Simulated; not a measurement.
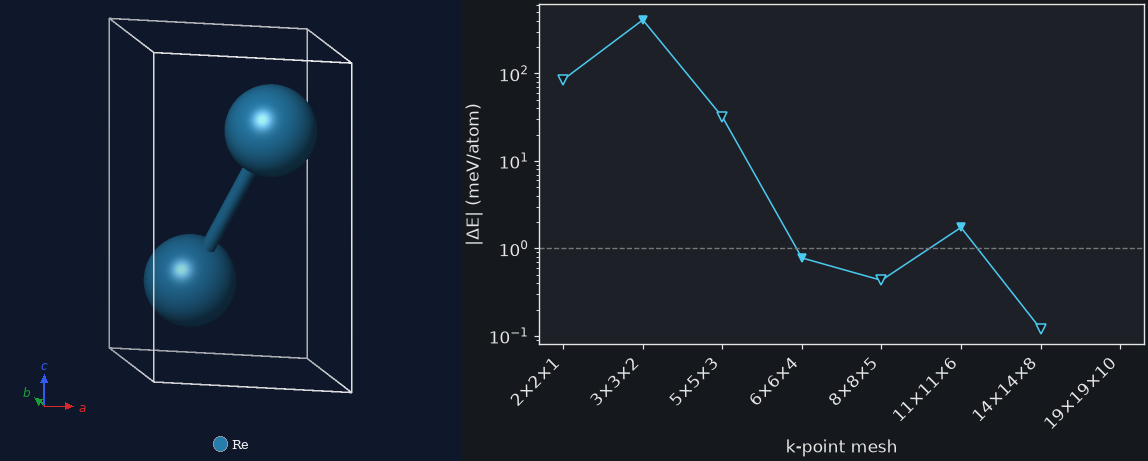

Beside the plot: the structure.

One cell, run at 8 values of the k-point mesh.
System: Re (P6_3/mmc, 2 atoms in the cell).
Method: DFT, LDA (PW92), plane waves (420 eV) with PAW, scalar-relativistic; Fermi–Dirac smearing of 0.1 eV.
ΔE is the free energy less its value at the densest setting, 19×19×10.
Dashed lines or grey bands mark the tolerance: 1 meV/atom.
On logarithmic panels, open markers lie below the reference value and filled ones above.

From which setting is the free energy converged to 1 meV/atom?

Answer. The free energy is within 1 meV/atom of the densest setting's value from 14×14×8 on. The agreement at 6×6×4 and 8×8×5 is by chance. It is off by 85 meV/atom at 2×2×1, 410 meV/atom at 3×3×2, 0.78 meV/atom at 6×6×4 and 1.7 meV/atom at 11×11×6.

Cost: 8 timed runs behind this (inputs of 2 atoms) took 0.26 to 1.6 s of wall time each (median 0.44 s), on 2 threads of Intel Xeon 6975P-C (Granite Rapids). The hosts were shared, and the program was a development build.
